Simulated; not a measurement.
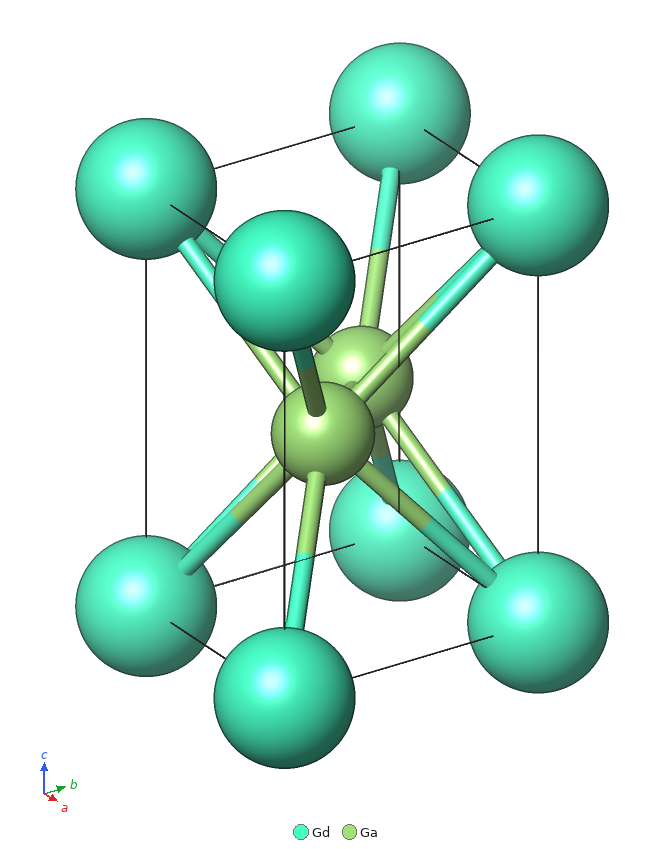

A ball-and-stick rendering, viewed slightly off an axis. Lines trace the edges of the conventional unit cell.

GdGa₂, AlB₂ type, space group P6/mmm (No. 191), a = 4.084 Å, b = 4.084 Å, c = 4.422 Å, α = 90.00°, β = 90.00°, γ = 120.00°. Origin of the cell: a structure type known for this compound. Earlier steps of the study, as a rule a relaxation of our own, may have changed the cell and positions, so they can lie some per cent off the listed ones. It was run through an electronic-structure code as a DFT input.

This one geometry was computed with an electronic-structure code (DFT, plane waves, PAW) at three levels of theory: PBE+U (U_eff = 7.00 eV on Gd f), PBE+U (U_eff = 6.00 eV on Gd f) and LDA+U (U_eff = 6.00 eV on Gd f).

Q: Which level gives the highest pressure at this volume, and what does that say about its equilibrium volume?

A: Highest: PBE+U (U_eff = 7.00 eV on Gd f) (3.5 GPa) and PBE+U (U_eff = 6.00 eV on Gd f) (3.5 GPa), which points to the largest equilibrium volume. Lowest, with the smallest volume: LDA+U (U_eff = 6.00 eV on Gd f) (-3.0 GPa). Levels within 0.5 GPa of each other can't be told apart.

Q: How does the band gap change with the level of theory?

A: All levels give a metal.

Q: Collect the results in a table.

A:
| level | cutoff (eV) | k-mesh of the run's cell | gap (eV) | pressure (GPa) | absolute moment (μB/atom) |
| --- | --- | --- | --- | --- | --- |
| PBE+U (U_eff = 7.00 eV on Gd f) | 420 | 8×8×6 | metal | 3.5 | 2.45 |
| PBE+U (U_eff = 6.00 eV on Gd f) | 420 | 8×8×6 | metal | 3.5 | 2.45 |
| LDA+U (U_eff = 6.00 eV on Gd f) | 420 | 8×8×6 | metal | -3.0 | 2.44 |

Gaps are taken on the k-mesh, the band path or extra points of each run.

Wall times with 3 atoms in the input: LDA+U single point, 3 s on 4 threads; PBE+U single point (2 runs), 3.3 to 4 s each on 4 to 8 threads. They ran on Arm Neoverse N1 or Arm Neoverse V1. Launch command of the longest: `dft run input.yaml --threads 4 --pin off --max-ram 9216MiB --backend cpu --events-out ev --progress --plain --runs-dir out`. This isn't a like-for-like benchmark. The hosts were shared, and the program was a development build.
